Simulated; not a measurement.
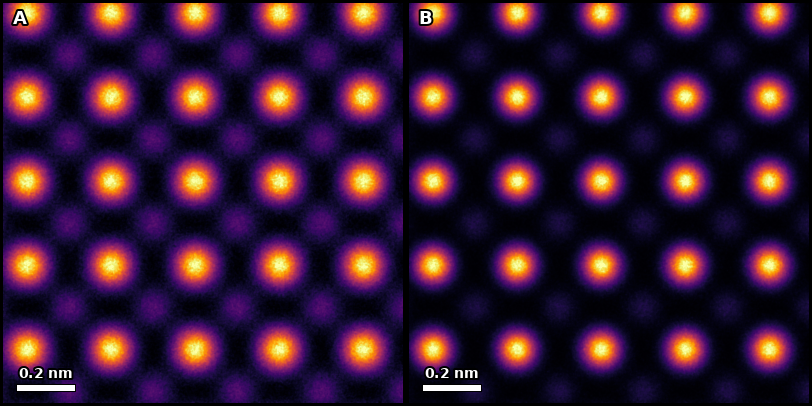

Two simulated images of the same area of GePt₂ (Fm-3m, No. 225) along [001], with a probe of 1.00 Å. One is incoherent Z contrast (Z^1.7 per atom), the other the projected potential of neutral atoms blurred by the probe (iDPC-like, thin sample). Brightness is counted from the darkest point of the image. Shot noise was added. Model: the geometry relaxed with DFT PBE, scalar-relativistic, plane waves, PAW; the starting structure was generated, so it need not be a known form of this composition.

### Which panel is which, and how can one tell?

B is the Z-contrast image and A the potential image. The columns of 1 Ge per repeat reach about 11 % of the brightest peak (2 Pt) in B but about 22 % in A, mainly since the potential grows much more slowly with atomic number.

Cost: the PBE cell relaxation behind this (3 atoms in its input) took 19 s (wall time) on one thread (processor not recorded). The program was a development build.
